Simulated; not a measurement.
Single-point calculation of W$_{2}$N$_{3}$

W$_{2}$N$_{3}$ (5 atoms in the cell), computed with DFT r2SCAN, scalar-relativistic, plane waves, PAW, no spin polarisation.

The structure was built on a prototype by a generator; it need not be a known phase. It belongs to a series of runs on one base structure; here: A-type sesquioxide type (P-3m1, No. 164). Figures and captions count atoms from 1; the log counts them from 0 in places.

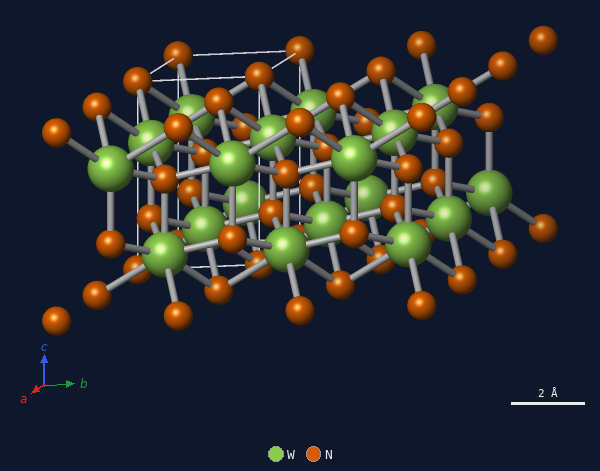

*The input geometry (ball-and-stick view of the cell of the calculation, repeated 3 × 3 × 1, seen slightly off an axis).*

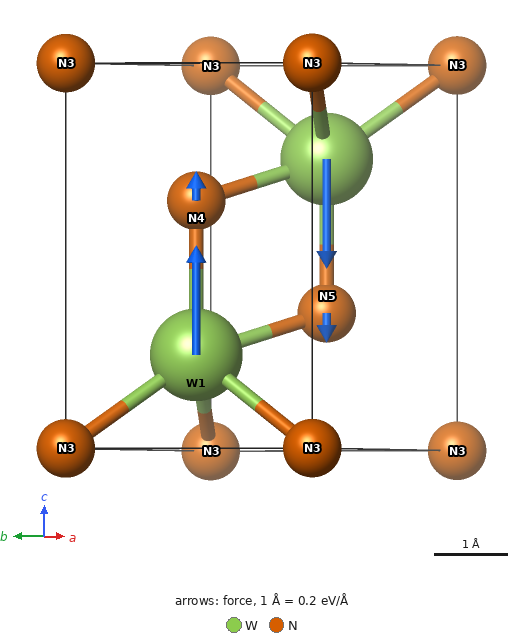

*Forces on the atoms as blue arrows (ball-and-stick view of the cell of the calculation, seen at an oblique angle; atoms are numbered from 1 in the order of the input).*

The largest act on W1, W2 (0.30 eV/Å). The geometry is not a stationary point of this energy.

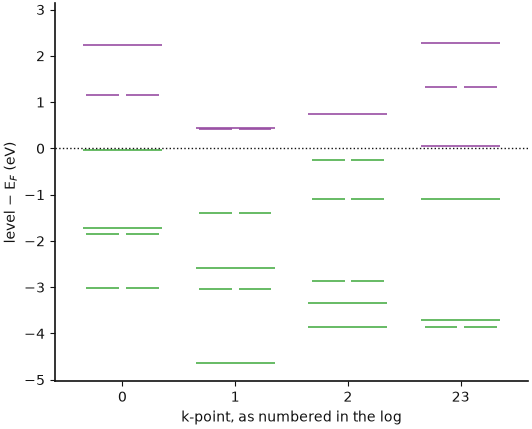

*Kohn–Sham levels near the Fermi level (dotted) at the few k-points that the log prints; levels within 0.02 eV of each other stand side by side.*

The system is metallic on the full mesh.

These pictures come from the run below.

Input file
```yaml
crystal:
  lattice:
    - [3.4257420902, 0.0, 0.0]
    - [-1.7128710451, 2.9667796769, 0.0]
    - [0.0, 0.0, 5.3298982266]
  atoms:
    - { symbol: W, position: [0.3333333333, 0.6666666667, 0.245] }
    - { symbol: W, position: [0.6666666667, 0.3333333333, 0.755] }
    - { symbol: "N", position: [0.0, 0.0, 0.0] }
    - { symbol: "N", position: [0.3333333333, 0.6666666667, 0.645] }
    - { symbol: "N", position: [0.6666666667, 0.3333333333, 0.355] }
basis:
  ecutwfc: 500
kpoints:
  mp_grid: { grid: [6, 6, 4] }
hamiltonian:
  xc: r2scan
scf:
  occupations: { method: gaussian, width: 0.1 }
  lower_state_search: "off"
output:
  forces: true
  stress: true
  eigenvalues: true
```

Launch command:
```bash
dft run input.yaml --threads 1 --pin off --max-ram 3072MiB --backend cpu --events-out ev --progress --plain --runs-dir out
```

Output
```
Engine: dft, aarch64-unknown-linux-gnu
Pseudopotentials: kind: paw
Pseudopotential: W, paw, valence charge 14, recommended cutoff 500 eV (meta_gga), W.paw
Pseudopotential: N, paw, valence charge 5, recommended cutoff 500 eV (meta_gga), N.paw
Functional definition: r2SCAN
  parameter k0 = 0.174
  parameter k1 = 0.065
  parameter a1 = 4.9479
  exchange = r2scan_x(k0 = k0, k1 = k1, a1 = a1)
  correlation = r2scan_c
Crystal: 5 atoms, lattice volume = 54.170 Å³
Basis set: ecut = 500 eV, 1411 PW (Γ), exchange–correlation on 100×100×160 points (64 copies of the dense FFT grid, shifted against one another)
Bands: 27, of which v1, the nominal top of the filled ones, is band 22 counted from 1 (21 counted from 0)
Symmetry: 12 space group operations
Space group: P-3m1 (ITA 164), of the structure as read, at distance tolerance 3.8e-5 Å
k-points: 24 of 144
Non-local potential: W, projectors of the file, l = 0: 3, l = 1: 2, l = 2: 2, l = 3: 1
Non-local potential: N, projectors of the file, l = 0: 2, l = 1: 2, l = 2: 1
PAW form: soft (Blöchl's): semilocal exchange-correlation on the pseudo side does not see the compensation charge
PAW frozen core: W, regenerated for the run's functional (the file was generated under x = pbe(κ = 0.804, μ = 0.2195149727645171), c = pbe(β = 0.06672455060314922))
PAW frozen core: N, regenerated for the run's functional (the file was generated under x = pbe(κ = 0.804, μ = 0.2195149727645171), c = pbe(β = 0.06672455060314922))
PAW one-centre angular grid: W, 590 points (default); XC on 160 Gauss nodes
PAW one-centre angular grid: N, 302 points (default); XC on 160 Gauss nodes
Initial density: superposition of atomic densities (neutral atoms: chi_scale 0, normalization atom), corrected by the library's trained network
Initial wavefunctions: pseudopotential atomic-orbital guess
Functional: x = r2scan, c = r2scan; τ floored in thin density (d = 2e-4 eV/Å³)
SCF iter   1: F=-21948.420295 eV  HF=-21948.328791 eV  |F-HF|=9.15e-2  |Δ(HF+E_count)|=         —  Δρ=1.60e-2  dr2=1.13e-1  dr2_τ=3.65e-1  ethr=1.77e-3  ⟨swp⟩=5.7  Hψ=2921  notcnv=0
preconditioner: auto → Kerker (q_TF=auto, 2.625 Å⁻¹)  [metal: Δε(μ)=0.016 eV  Ē_g=9.427 eV  σ=0.100 eV  W_gap=0.09  n_scr=22 (ndim 8)  ℏωp=26.2 eV  f_vac=0.000  D(μ)=3.66/eV (n_scr^D=34)]
SCF iter   2: F=-21948.449040 eV  HF=-21948.458753 eV  |F-HF|=9.71e-3  |Δ(HF+E_count)|=   1.30e-1  Δρ=9.89e-3  dr2=4.24e-2  dr2_τ=1.67e-3  ethr=2.62e-4  ⟨swp⟩=2.0  Hψ=1376  notcnv=0  defer=11
SCF iter   3: F=-21948.454300 eV  HF=-21948.459719 eV  |F-HF|=5.42e-3  |Δ(HF+E_count)|=   9.66e-4  Δρ=3.80e-3  dr2=8.08e-3  dr2_τ=1.25e-3  ethr=9.87e-5  ⟨swp⟩=2.0  Hψ=1046  notcnv=0  defer=11
SCF iter   4: F=-21948.459030 eV  HF=-21948.458920 eV  |F-HF|=1.10e-4  |Δ(HF+E_count)|=   7.99e-4  Δρ=1.10e-3  dr2=6.84e-4  dr2_τ=1.87e-4  ethr=1.88e-5  ⟨swp⟩=2.0  Hψ=1007  notcnv=0  defer=11
SCF iter   5: F=-21948.459148 eV  HF=-21948.459132 eV  |F-HF|=1.56e-5  |Δ(HF+E_count)|=   2.12e-4  Δρ=4.80e-4  dr2=1.34e-4  dr2_τ=4.16e-6  ethr=1.59e-6  ⟨swp⟩=2.5  Hψ=1092  notcnv=0  defer=11
SCF iter   6: F=-21948.459169 eV  HF=-21948.459171 eV  |F-HF|=1.28e-6  |Δ(HF+E_count)|=   3.86e-5  Δρ=9.46e-5  dr2=6.55e-6  dr2_τ=4.78e-7  ethr=3.11e-7  ⟨swp⟩=2.1  Hψ=1019  notcnv=0  defer=11
SCF iter   7: F=-21948.459173 eV  HF=-21948.459173 eV  |F-HF|=3.76e-7  |Δ(HF+E_count)|=   2.50e-6  Δρ=3.86e-5  dr2=7.92e-7  dr2_τ=1.13e-7  ethr=1.52e-8  ⟨swp⟩=2.0  Hψ=968  notcnv=0  defer=11
SCF iter   8: F=-21948.459173 eV  HF=-21948.459173 eV  |F-HF|=1.27e-7  |Δ(HF+E_count)|=   1.70e-9  Δρ=1.35e-5  dr2=1.77e-7  dr2_τ=1.73e-8  ethr=1.84e-9  ⟨swp⟩=2.0  Hψ=956  notcnv=0  defer=11
SCF iter   9: F=-21948.459173 eV  HF=-21948.459173 eV  |F-HF|=7.11e-9  |Δ(HF+E_count)|=   1.17e-8  Δρ=4.22e-6  dr2=1.59e-8  dr2_τ=7.30e-10  ethr=2.33e-10  ⟨swp⟩=7.1  Hψ=2410  notcnv=0
SCF 1 converged in 9 iterations: F = -21948.459173 eV  dr2 = 1.59e-8
  greatest PAW one-centre occupation: 0.999 electrons in one spin orbital (limit 2), on the W atom at site 1 (counted from 0), in its partial waves of l = 0
SCF converged after 9 iterations
Free energy (F): -21948.459173 eV
Harris-Foulkes:  -21948.459173 eV  (|F-HF|=7.11e-9)
Internal energy: -21948.436033 eV  (E = F + TS)
E sigma→0 (E₀):  -21948.447603 eV
Entropy (-TS):   -0.023140 eV (-4.628 meV/atom)
Fermi energy:    17.748768 eV
--- Per-component energies (eV) ---
  E_band       = -246.232790
  E_kinetic    = 1286.124012
  E_local      = -1889.903070  (includes V_loc(G=0)·N_el)
  E_nonlocal   = 137.457162
  E_hartree    = 634.530686
  E_xc         = -672.929998
  E_vxc        = -766.553411  (∫ρ·V_xc dr)
  E_paw        = -17571.078979  (= ΣΔE_a)
  E_vpaw       = -322.924046  (= ΣTr[D̂ρ^β])
  E_aug_tail   = -0.000029  (compensation charges beyond the density's cutoff)
  E_vtau       = 40.505952  (kinetic-family band-sum trace: ∫τ·v_τ [+ j·A + Jᵃ·Aᵃ] dr)
  E_ewald      = -3871.371225
  E_core_change = -1.264591  (= ΣΔE_core)
  E_smearing   = -0.023140  (= −TS)
  E_closure    = 0.000000  (closes the sum)
  Σ components = -21948.459173   (vs F -21948.459173, Δ=0.00e0)
--- Forces (eV/Å), atoms counted from 1 ---
  atom   1  W      0.00000000    -0.00000000     0.30386947
  atom   2  W      0.00000000     0.00000000    -0.30386947
  atom   3  N      0.00000000    -0.00000000     0.00000000
  atom   4  N      0.00000000    -0.00000000     0.08235449
  atom   5  N     -0.00000000     0.00000000    -0.08235449
  max |Σ_I F_I| component: 9.25e-18 eV/Å
--- Stress (GPa, compression-positive) ---
      -18.863556       0.000000      -0.000000
       -0.000000     -18.863556       0.000000
       -0.000000       0.000000     -23.027814
  P = ⅓ Tr σ = -20.2516 GPa (-202.516 kbar)
--- Band table (eV; the first three rows and the last of 24) ---
  k-point 0: bands = ["-59.8849", "-59.8694", "-23.7044", "-23.4018", "-23.3539", "-23.3539", "-23.3059", "-23.3059", "-1.2886", "1.1341", "2.2410", "10.4713", "10.4713", "10.4913", "10.4913", "10.6960", "12.1950", "14.7374", "14.7374", "15.9077", "15.9077", "16.0329", "17.7144", "18.9111", "18.9111", "19.9905", "22.0359"]
  k-point 1: bands = ["-59.8826", "-59.8716", "-23.6614", "-23.4471", "-23.3468", "-23.3468", "-23.3129", "-23.3129", "-1.0208", "0.6393", "2.5235", "9.8554", "9.9180", "9.9180", "11.1025", "11.1025", "13.1181", "14.7097", "14.7097", "15.1652", "16.3607", "16.3607", "18.1578", "18.1578", "18.1884", "20.9881", "22.7944"]
  k-point 2: bands = ["-59.8778", "-59.8765", "-23.5645", "-23.5465", "-23.3311", "-23.3311", "-23.3287", "-23.3287", "-0.4903", "-0.0421", "2.7351", "9.3234", "9.7054", "9.7054", "11.3531", "11.3531", "13.8898", "14.4095", "14.8919", "14.8919", "16.6603", "16.6603", "17.4945", "17.4945", "18.4906", "21.9144", "22.8392"]
  k-point 23: bands = ["-59.8695", "-59.8695", "-23.6020", "-23.6020", "-23.4527", "-23.4396", "-23.4047", "-23.4047", "1.1230", "1.1230", "1.7013", "9.2843", "9.2843", "10.0365", "12.2652", "12.6422", "12.6422", "13.8884", "13.8884", "14.0300", "16.6518", "17.7938", "19.0678", "19.0678", "20.0368", "20.9323", "20.9323"]
```

Summary

```tsv
quantity	value
outcome	converged
space group (tolerance 0.01 Å)	P-3m1 (164)
electrons treated	43
free energy	−21948.4592 eV
Fermi energy	17.749 eV
gap on the k-point mesh	none (metallic)
pressure	−20.25 GPa
largest force (length of the vector)	0.304 eV/Å
hardware	1 thread of Arm Neoverse V2, 24 GiB of memory available, shared host
wall time	5.7 s
peak memory	0.43 GiB
```

Notes

Spin–orbit coupling is left out, which matters for W. The cell holds an odd number of electrons but the run has no spin polarisation. The cell is under a tension of 20 GPa at this level, so it is not at its volume of zero pressure.
